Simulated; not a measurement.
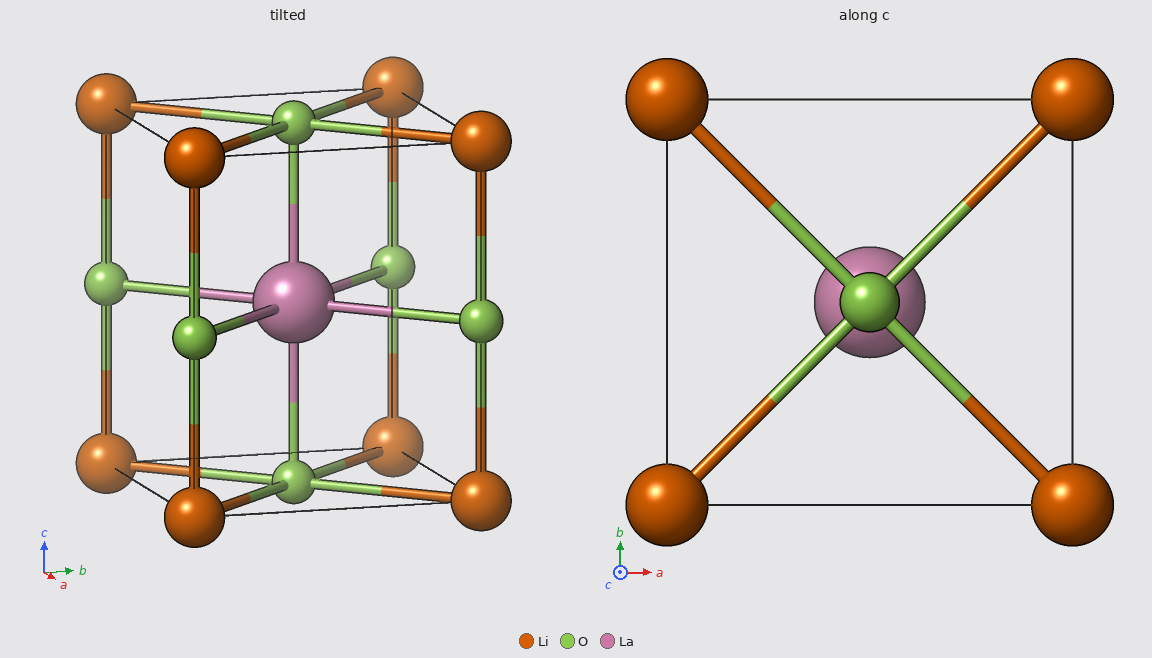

Crystal structure, ball-and-stick style, seen slightly off an axis and along the c axis. The frame is the conventional unit cell; atoms at its boundary are shown with their periodic copies.

LiLaO₂, space group P4/mmm (No. 123), a = 3.557 Å, b = 3.557 Å, c = 4.341 Å, α = 90.00°, β = 90.00°, γ = 90.00°. The model was built from a structure type filled with these elements by a generator (whether the compound takes this form wasn't checked). The cell was then strained or its atoms displaced on purpose. It was run through an electronic-structure code as a DFT input.

This one geometry was computed with an electronic-structure code (DFT, plane waves, PAW) at three levels of theory: HSE06, PBE and r2SCAN. It was relaxed with r2SCAN and then strained.

> Which level gives the highest pressure at this volume, and what does that say about its equilibrium volume?

Highest: PBE (11.3 GPa), which points to the largest equilibrium volume. Lowest, with the smallest volume: HSE06 (9.4 GPa). Levels within 0.5 GPa of each other can't be told apart.

> How does the band gap change with the level of theory?

PBE: a gap of 1.19 eV, indirect; r2SCAN: a gap of 1.53 eV, indirect; HSE06: a gap of 2.41 eV, indirect.

> Collect the results in a table.

| level | cutoff (eV) | k-mesh of the run's cell | gap (eV) | pressure (GPa) |
| --- | --- | --- | --- | --- |
| HSE06 | 420 | 6×6×4 | 2.41 | 9.4 |
| PBE | 420 | 8×8×6 | 1.19 | 11.3 |
| r2SCAN | 500 | 8×8×6 | 1.53 | 10.3 |

Gaps are taken on the k-mesh, the band path or extra points of each run.

Wall time of the runs with 4 atoms in the input: PBE single point, 1.6 s; r2SCAN single point, 3.8 s; HSE06 single point, 62 s. They ran on 4 threads (processor not recorded). Launch command: `dft run input.yaml --threads 4 --pin off --max-ram 3686MiB --backend cpu --events-out ev --progress --plain --runs-dir out`. The times give a sense of scale, and aren't a controlled comparison. The program was a development build.
